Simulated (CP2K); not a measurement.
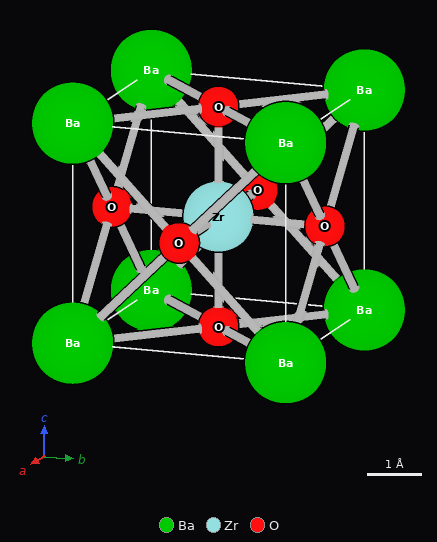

The structure (ball-and-stick view of the cell of the calculation, seen slightly off an axis).

**Single-point calculation of BaZrO₃**

System: BaZrO₃ (Pm-3m, 5 atoms in the cell).
Method: DFT, PBE, Gaussian and plane waves, basis DZVP-MOLOPT-SR-GTH, GTH potentials (CP2K 2026.2).

The structure was built on a prototype by a generator; it need not be a known phase. The geometry comes from this level: r2SCAN.

### The input
```
&GLOBAL
 PROJECT run
 RUN_TYPE ENERGY_FORCE
 PRINT_LEVEL LOW
&END GLOBAL
&FORCE_EVAL
 METHOD QS
 STRESS_TENSOR ANALYTICAL
 &DFT
  BASIS_SET_FILE_NAME BASIS_MOLOPT
  POTENTIAL_FILE_NAME GTH_POTENTIALS
  &QS
   EXTRAPOLATION USE_GUESS
  &END QS
  &MGRID
   CUTOFF 500
   REL_CUTOFF 50
  &END MGRID
  &XC
   &XC_FUNCTIONAL PBE
   &END XC_FUNCTIONAL
  &END XC
  &KPOINTS
   SCHEME MONKHORST-PACK 5 5 5
   SYMMETRY F
   FULL_GRID F
  &END KPOINTS
  &SCF
   ADDED_MOS 11
   EPS_SCF 1e-6
   MAX_SCF 80
   &DIAGONALIZATION
   &END DIAGONALIZATION
   &MIXING
    METHOD BROYDEN_MIXING
    ALPHA 0.3
   &END MIXING
   &SMEAR
    METHOD FERMI_DIRAC
    ELECTRONIC_TEMPERATURE [K] 232
   &END SMEAR
   &PRINT
    &ITERATION_INFO
    &END ITERATION_INFO
   &END PRINT
  &END SCF
  &PRINT
   &BAND_STRUCTURE
    FILE_NAME bands.bs
    ADDED_MOS 6
    &KPOINT_SET
     UNITS B_VECTOR
     SPECIAL_POINT 0.00000000 0.00000000 0.00000000
     NPOINTS 0
    &END KPOINT_SET
    &KPOINT_SET
     UNITS B_VECTOR
     SPECIAL_POINT 0.00000000 0.50000000 0.00000000
     NPOINTS 0
    &END KPOINT_SET
    &KPOINT_SET
     UNITS B_VECTOR
     SPECIAL_POINT 0.50000000 0.50000000 0.00000000
     NPOINTS 0
    &END KPOINT_SET
    &KPOINT_SET
     UNITS B_VECTOR
     SPECIAL_POINT 0.50000000 0.50000000 0.50000000
     NPOINTS 0
    &END KPOINT_SET
    &KPOINT_SET
     UNITS B_VECTOR
     SPECIAL_POINT 0.25000000 0.00000000 0.00000000
     NPOINTS 0
    &END KPOINT_SET
    &KPOINT_SET
     UNITS B_VECTOR
     SPECIAL_POINT 0.00000000 0.25000000 0.00000000
     NPOINTS 0
    &END KPOINT_SET
    &KPOINT_SET
     UNITS B_VECTOR
     SPECIAL_POINT 0.00000000 0.00000000 0.25000000
     NPOINTS 0
    &END KPOINT_SET
    &KPOINT_SET
     UNITS B_VECTOR
     SPECIAL_POINT 0.25000000 0.25000000 0.00000000
     NPOINTS 0
    &END KPOINT_SET
    &KPOINT_SET
     UNITS B_VECTOR
     SPECIAL_POINT 0.25000000 0.00000000 0.25000000
     NPOINTS 0
    &END KPOINT_SET
    &KPOINT_SET
     UNITS B_VECTOR
     SPECIAL_POINT 0.00000000 0.25000000 0.25000000
     NPOINTS 0
    &END KPOINT_SET
    &KPOINT_SET
     UNITS B_VECTOR
     SPECIAL_POINT 0.25000000 0.25000000 0.25000000
     NPOINTS 0
    &END KPOINT_SET
   &END BAND_STRUCTURE
  &END PRINT
 &END DFT
 &SUBSYS
  &CELL
   A 4.20535517 0.00000000 0.00000000
   B 0.00000000 4.20535517 0.00000000
   C 0.00000000 0.00000000 4.20535517
  &END CELL
  &COORD
   SCALED
   Ba -0.00000000 -0.00000000 0.00000000
   Zr 0.50000000 0.50000000 0.50000000
   O 0.50000000 0.50000000 -0.00000000
   O 0.50000000 -0.00000000 0.50000000
   O 0.00000000 0.50000000 0.50000000
  &END COORD
  &KIND Ba
   BASIS_SET DZVP-MOLOPT-SR-GTH
   POTENTIAL GTH-PBE
  &END KIND
  &KIND Zr
   BASIS_SET DZVP-MOLOPT-SR-GTH
   POTENTIAL GTH-PBE
  &END KIND
  &KIND O
   BASIS_SET DZVP-MOLOPT-SR-GTH
   POTENTIAL GTH-PBE
  &END KIND
 &END SUBSYS
 &PRINT
  &STRESS_TENSOR
  &END STRESS_TENSOR
  &FORCES
  &END FORCES
 &END PRINT
&END FORCE_EVAL
```

Machine: 2 threads of Intel Xeon @ 2.90GHz (Ice Lake), 64 GiB of memory available, shared host.

Launched with:
```bash
cp2k.psmp -i run.inp
```

### What the program printed
```
CP2K| version string:                                       CP2K version 2026.2
 CP2K|            td4 dftd4_v4_2 s_dftd3 mctc-lib tblite sirius libvori libbqb l
 CP2K|            libvdwxc hdf5 trexio greenx
 CP2K| Input file name                                                   run.inp

 GLOBAL| Force Environment number                                              1
 GLOBAL| Cholesky decomposition library                                ScaLAPACK
 GLOBAL| Direct generalized diagonalization requested                          F
 GLOBAL| Matrix multiplication library                                 ScaLAPACK

 GENERATE|  Preliminary Number of Bonds generated:                             0
 GENERATE|  Achieved consistency in connectivity generation.

 *******************************************************************************
 *******************************************************************************
 **                                                                           **
 **     #####                         ##              ##                      **
 **    ##   ##            ##          ##              ##                      **
 **   ##     ##                       ##            ######                    **
 **   ##     ##  ##   ##  ##   #####  ##  ##   ####   ##    #####    #####    **
 **   ##     ##  ##   ##  ##  ##      ## ##   ##      ##   ##   ##  ##   ##   **
 **   ##  ## ##  ##   ##  ##  ##      ####     ###    ##   ######   ######    **
 **    ##  ###   ##   ##  ##  ##      ## ##      ##   ##   ##       ##        **
 **     #######   #####   ##   #####  ##  ##  ####    ##    #####   ##        **
 **           ##                                                    ##        **
 **                                                                           **
 **                                                ... make the atoms dance   **
 **                                                                           **
 **                      J. Chem. Phys. 152, 194103 (2020)                    **
 **                                                                           **
 *******************************************************************************

 TOTAL NUMBERS AND MAXIMUM NUMBERS

  Total number of            - Atomic kinds:                                   3
                             - Atoms:                                          5
                             - Shell sets:                                     5
                             - Shells:                                        29
                             - Primitive Cartesian functions:                 28
                             - Cartesian basis functions:                     88
                             - Spherical basis functions:                     79

  Maximum angular momentum of- Orbital basis functions:                        3
                             - Local part of the GTH pseudopotential:          2
                             - Non-local part of the GTH pseudopotential:      4

 SCF PARAMETERS         Density guess:                                    ATOMIC
                        --------------------------------------------------------
                        max_scf:                                              80
                        max_scf_history:                                       0
                        max_diis:                                              4
                        --------------------------------------------------------
                        eps_scf:                                        1.00E-06
                        eps_scf_history:                                0.00E+00
                        eps_diis:                                       1.00E-01
                        eps_eigval:                                     1.00E-05
                        --------------------------------------------------------
                        level_shift [a.u.]:                             0.000000
                        added MOs                                        11    0
                        --------------------------------------------------------
                        Mixing method:                            BROYDEN_MIXING
                                                charge density mixing in g-space
                        --------------------------------------------------------
                        Smear method:                                FERMI_DIRAC
                        Electronic temperature [K]:                        232.0
                        Electronic temperature [a.u.]:                  7.35E-04
                        Accuracy threshold:                             1.00E-10
                        --------------------------------------------------------
                        No outer SCF

 Extrapolation method: initial_guess

 Number of electrons:                                                         40
 Number of occupied orbitals:                                                 20
 Number of molecular orbitals:                                                31

 Number of orbital functions:                                                 79
 Number of independent orbital functions:                                     79

 SCF WAVEFUNCTION OPTIMIZATION

  ------------------------------------------------------------------------------
     1 NoMix/Diag. 0.30E+00    1.2     1.95270177      -121.6076212598 -1.22E+02
     2 Broy./Diag. 0.30E+00    1.8     0.31035104      -116.9898716979  4.62E+00
     3 Broy./Diag. 0.30E+00    1.7     0.04898752      -121.1288824311 -4.14E+00
     4 Broy./Diag. 0.30E+00    1.8     0.04614171      -121.1492635821 -2.04E-02
     5 Broy./Diag. 0.30E+00    1.6     0.01316033      -120.9003220528  2.49E-01
     6 Broy./Diag. 0.30E+00    1.8     0.00325447      -121.0870138108 -1.87E-01
     7 Broy./Diag. 0.30E+00    1.7     0.00074569      -121.0859062784  1.11E-03
     8 Broy./Diag. 0.30E+00    1.6     0.00028698      -121.0885954384 -2.69E-03
     9 Broy./Diag. 0.30E+00    1.6     0.00002775      -121.0876069165  9.89E-04
    10 Broy./Diag. 0.30E+00    1.6     0.00003562      -121.0874389447  1.68E-04
    11 Broy./Diag. 0.30E+00    1.6     0.00000236      -121.0874297672  9.18E-06
    12 Broy./Diag. 0.30E+00    1.7     0.00000252      -121.0873979852  3.18E-05
    13 Broy./Diag. 0.30E+00    1.6     0.00000010      -121.0873894835  8.50E-06

  *** SCF run converged in    13 steps ***

  Electronic density on regular grids:        -39.9999999993        0.0000000007
  Core density on regular grids:               39.9999999974       -0.0000000026
  Total charge density on r-space grids:       -0.0000000019
  Total charge density g-space grids:          -0.0000000019

  Overlap energy of the core charge distribution:               0.00000000000695
  Self energy of the core charge distribution:               -263.24744007745778
  Core Hamiltonian energy:                                     65.05402926579352
  Hartree energy:                                              97.53525615153153
  Exchange-correlation energy:                                -20.42923482336909
  Electronic entropic energy:                                  -0.00000000000000
  Fermi energy:                                                 0.30826654653565

  Total energy:                                              -121.08738948349487
  Total energy (extrapolated to T->0):                       -121.08738948349487

 KPOINTS| Band Structure Calculation
 KPOINTS| Number of k-point sets                                              11
 KPOINTS| Number of added MOs/bands                                            6
 KPOINTS| Number of k-points in set    1                                       1
 KPOINTS| In units of b-vector [2pi/Bohr]
 KPOINTS| Special point     1 not specifi     0.000000     0.000000     0.000000
 KPOINTS| Time for k-point line                                            0.009
 KPOINTS| Number of k-points in set    2                                       1
 KPOINTS| In units of b-vector [2pi/Bohr]
 KPOINTS| Special point     1 not specifi     0.000000     0.500000     0.000000
 KPOINTS| Time for k-point line                                            0.010
 KPOINTS| Number of k-points in set    3                                       1
 KPOINTS| In units of b-vector [2pi/Bohr]
 KPOINTS| Special point     1 not specifi     0.500000     0.500000     0.000000
 KPOINTS| Time for k-point line                                            0.009
 KPOINTS| Number of k-points in set    4                                       1
 KPOINTS| In units of b-vector [2pi/Bohr]
 KPOINTS| Special point     1 not specifi     0.500000     0.500000     0.500000
 KPOINTS| Time for k-point line                                            0.009
 KPOINTS| Number of k-points in set    5                                       1
 KPOINTS| In units of b-vector [2pi/Bohr]
 KPOINTS| Special point     1 not specifi     0.250000     0.000000     0.000000
 KPOINTS| Time for k-point line                                            0.010
 KPOINTS| Number of k-points in set    6                                       1
 KPOINTS| In units of b-vector [2pi/Bohr]
 KPOINTS| Special point     1 not specifi     0.000000     0.250000     0.000000
 KPOINTS| Time for k-point line                                            0.009
 KPOINTS| Number of k-points in set    7                                       1
 KPOINTS| In units of b-vector [2pi/Bohr]
 KPOINTS| Special point     1 not specifi     0.000000     0.000000     0.250000
 KPOINTS| Time for k-point line                                            0.009
 KPOINTS| Number of k-points in set    8                                       1
 KPOINTS| In units of b-vector [2pi/Bohr]
 KPOINTS| Special point     1 not specifi     0.250000     0.250000     0.000000
 KPOINTS| Time for k-point line                                            0.010
 KPOINTS| Number of k-points in set    9                                       1
 KPOINTS| In units of b-vector [2pi/Bohr]
 KPOINTS| Special point     1 not specifi     0.250000     0.000000     0.250000
 KPOINTS| Time for k-point line                                            0.009
 KPOINTS| Number of k-points in set   10                                       1
 KPOINTS| In units of b-vector [2pi/Bohr]
 KPOINTS| Special point     1 not specifi     0.000000     0.250000     0.250000
 KPOINTS| Time for k-point line                                            0.009
 KPOINTS| Number of k-points in set   11                                       1
 KPOINTS| In units of b-vector [2pi/Bohr]
 KPOINTS| Special point     1 not specifi     0.250000     0.250000     0.250000
 KPOINTS| Time for k-point line                                            0.009

 ENERGY| Total FORCE_EVAL ( QS ) energy [hartree]           -121.087388755140026

 FORCES| Atomic forces [hartree/bohr]
 FORCES|   Atom     x               y               z               |f|
 FORCES|      1 -1.98500143E-10 -1.98501815E-10 -1.98493323E-10   3.43809361E-10
 FORCES|      2 -6.45700083E-11 -6.45678032E-11 -6.45880598E-11   1.11847685E-10
 FORCES|      3  6.82844428E-10  6.83058612E-10  9.89072274E-10   1.38242886E-09
 FORCES|      4  6.83064868E-10  9.89064940E-10  6.82842403E-10   1.38242570E-09
 FORCES|      5  9.89063631E-10  6.82834117E-10  6.83067809E-10   1.38242212E-09
 FORCES| Sum     2.09190278E-09  2.09188805E-09  2.09190110E-09
 FORCES| Total atomic force                                       3.62327242E-09

 STRESS| Analytical stress tensor [bar]
 STRESS|                        x                   y                   z
 STRESS|      x        3.39427107161E+04   3.28596242840E-04   3.28594845216E-04
 STRESS|      y        3.28596242840E-04   3.39428726634E+04   3.28597663903E-04
 STRESS|      z        3.28594845216E-04   3.28597663903E-04   3.39426888559E+04
 STRESS| 1/3 Trace                                             3.39427574118E+04
 STRESS| Determinant                                           3.91058167411E+13

 STRESS| Eigenvectors and eigenvalues of the analytical stress tensor [bar]
 STRESS|                        1                   2                   3
 STRESS| Eigenvalues   3.39426888504E+04   3.39427107204E+04   3.39428726647E+04
 STRESS|      x          -0.014999653117      0.999885432821      0.002032643490
 STRESS|      y          -0.001760654932     -0.002059281169      0.999996329721
 STRESS|      z           0.999885948746      0.014996019280      0.001791341722
```

### Results in brief

| quantity | value |
| --- | --- |
| outcome | converged |
| space group (tolerance 0.01 Å) | Pm-3m (221) |
| electrons treated | 40 |
| free energy | −3294.9557 eV |
| band gap | 3.08 eV |
| pressure | 3.39 GPa |
| largest force (length of the vector) | under 0.001 eV/Å |
| wall time | 28 s (CPU time 52 s) |
| peak memory | 0.46 GiB |
